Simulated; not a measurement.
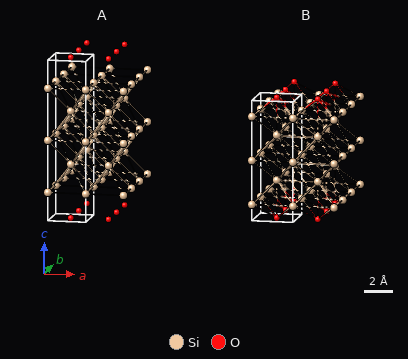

Two geometries of solid Si$_{5}$O (a generated structure, set up in P4/mmm) (coarse preliminary run), drawn at one scale. One is the start of a relaxation, the other its converged end. A ball-and-stick model of the cell of the calculation, repeated 2 × 3 × 1 with one cell outlined, seen slightly off an axis.

Theory: DFT PBE, scalar-relativistic, plane waves, PAW. Settings: plane-wave cutoff 420 eV; k-point mesh 6 × 6 × 2; occupations gaussian; smearing width 0.1 eV; collinear spin; cell and atoms relaxed; force threshold 0.04 eV/Å; at most 70 steps.

### Which one is relaxed?

Structure B is the relaxed one. The energy falls by 2.112 eV per cell of the calculation in 13 accepted moves (15 points after the start). Largest force component: 1.2 eV/Å at the start, 0.02 eV/Å at the end. Pressure: −6.73 GPa at the start and 0.20 GPa at the end. The line search rejected the trial step at point 12 of the run, counted from 0. The SCF was repeated once at an unchanged geometry on a basis and grid sized afresh for the cell, which shifted the energy by 19.6 meV per cell of the calculation at most. The largest moves relative to the cell, 0.36 Å, are those of Si atoms. O stays in place. The drawn cell changes as follows: a = b 2.772 → 3.013 Å (+8.7 %), c 11.742 → 8.796 Å (−25.1 %); the volume changes by −11.5 %. Some distances before and after: Si–Si 4.133 → 2.369 Å, O–Si 3.928 → 2.751 Å, O–Si 2.848 → 2.438 Å, Si–Si 2.772 → 3.013 Å. New near contacts form, among them: Si–Si (4.13 → 2.37 Å). Bond angles that change, for instance: Si–Si–Si 93.0° → 107.4°, Si–Si–Si 61.7° → 69.5°. The space group stays P4/mmm (No. 123). The program noted that the starting moments weren't kept.

Limits of the set-up: the k-point mesh may be coarse for a cell with partly filled bands.

Run time: the PBE cell relaxation behind this (6 atoms in its input) took 3.2 min (wall time) on one thread of Intel Xeon at 2.5 GHz (Skylake/Cascade Lake), with a peak memory of 0.4 GiB. Launch command: `dft run input.yaml --threads 1 --pin off --max-ram 2560MiB --backend cpu --events-out ev --progress --plain --runs-dir out`. The host was shared, so the time is rough. The program was a development build.
